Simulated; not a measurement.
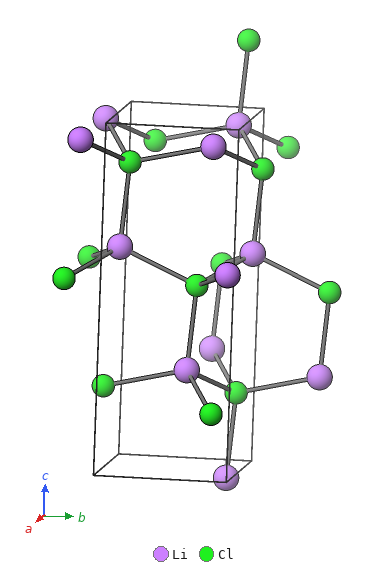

Structure drawing (ball-and-stick), viewed slightly off an axis. One cell (the run's own, in a reduced setting) is framed, with atoms on its boundary repeated. Every bond is drawn to its end, so some atoms lie outside the box.

```yaml
crystal:
  lattice:
    - [-3.39229, -1.95936, -0.00776]
    - [3.39229, -1.95936, 0.00776]
    - [1.10352, 1.95936, 9.47350]
  atoms:
    - { symbol: Li, position: [0.12084, 0.83550, 0.95635] }
    - { symbol: Li, position: [0.67772, 0.61350, 0.29123] }
    - { symbol: Li, position: [0.56592, 0.05774, 0.62366] }
    - { symbol: Cl, position: [0.84585, 0.69752, 0.54337] }
    - { symbol: Cl, position: [0.73389, 0.14202, 0.87590] }
    - { symbol: Cl, position: [0.28989, 0.91961, 0.20950] }
```

Level of theory: DFT PBE, scalar-relativistic, plane waves, PAW. Settings were plane-wave cutoff 420 eV, k-points about 0.23 Å⁻¹ apart, Gaussian smearing of 0.02 eV, no spin polarisation.

Q: What does a Bader analysis give?

A: Li +0.89 e; Cl -0.89 e.

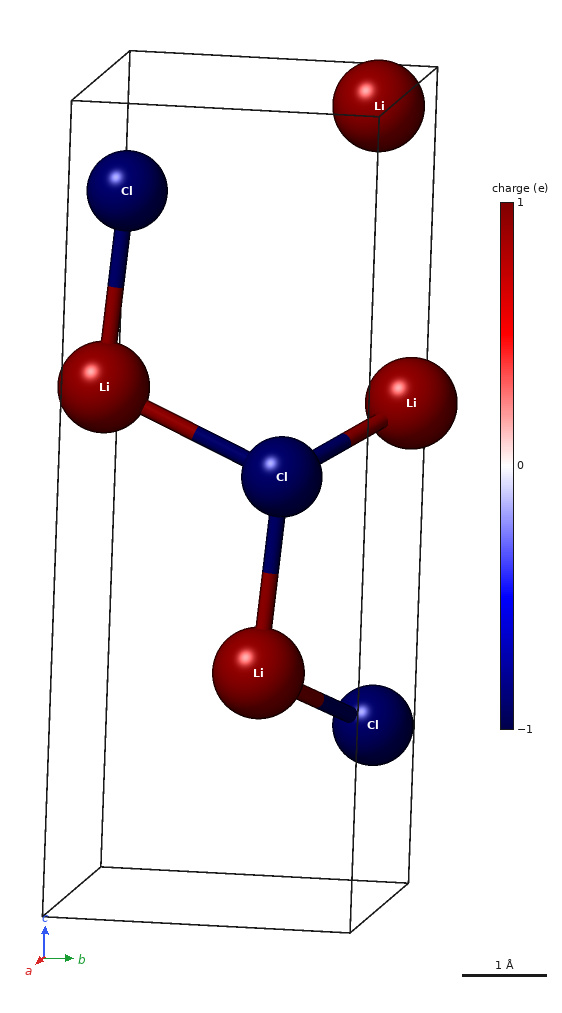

The atoms coloured by those charges.

The cell started as a structure type filled with these elements by a generator (whether the compound takes this form wasn't checked). Earlier steps of the study may have refined or changed the cell and positions. It went into a calculation with the program.

Time and hardware: the PBE single point behind this (6 atoms in its input) took 2.7 min of wall time on one thread of Arm Neoverse V1, with a peak memory of 0.71 GiB. The command was `dft run input.yaml --threads 1 --pin off --max-ram 2560MiB --backend cpu --events-out ev --progress --plain --runs-dir out`. The host was shared, and the program was a development build.
